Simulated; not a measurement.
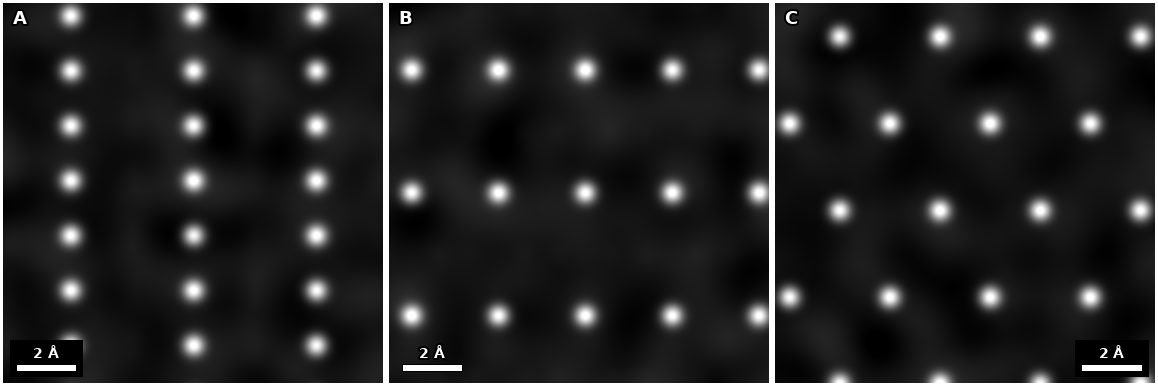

Three views of ThB6 (Pm-3m, No. 221) along different zone axes. Simulated incoherent Z contrast: every atom adds Z^1.7 spread by a probe of 0.59 Å full width; channelling and multiple scattering are left out. The probe carries 15 % of its weight in a tail 2.5 times as wide. The speckle of an amorphous layer was added. Atomic positions: the geometry relaxed in a fixed cell with DFT r2SCAN, scalar-relativistic, plane waves, PAW.

```cif
data_structure
_symmetry_space_group_name_H-M 'Pm-3m'
_symmetry_Int_Tables_number 221
_cell_length_a 4.2012
_cell_length_b 4.2012
_cell_length_c 4.2012
_cell_angle_alpha 90.000
_cell_angle_beta 90.000
_cell_angle_gamma 90.000
_cell_volume 74.15
loop_
_atom_site_label
_atom_site_type_symbol
_atom_site_symmetry_multiplicity
_atom_site_Wyckoff_symbol
_atom_site_fract_x
_atom_site_fract_y
_atom_site_fract_z
_atom_site_occupancy
Th1 Th 1 a 0.00000 0.00000 0.00000 1
B1 B 6 f 0.19826 0.50000 0.50000 1
```

Match the panels to the zone axes [110], [111] and [210].

A is [210]: projected cell 1.88 × 4.20 Å, 90°, plane group p2mm. B is [110]: projected cell 2.97 × 4.20 Å, 90°, plane group p2mm. C is [111]: projected cell 3.43 × 3.43 Å, 120°, plane group p6mm.

Timing: the r2SCAN relaxation behind this (7 atoms in its input) took 24 s (wall time) on 8 threads (processor not recorded). The program was a development build.
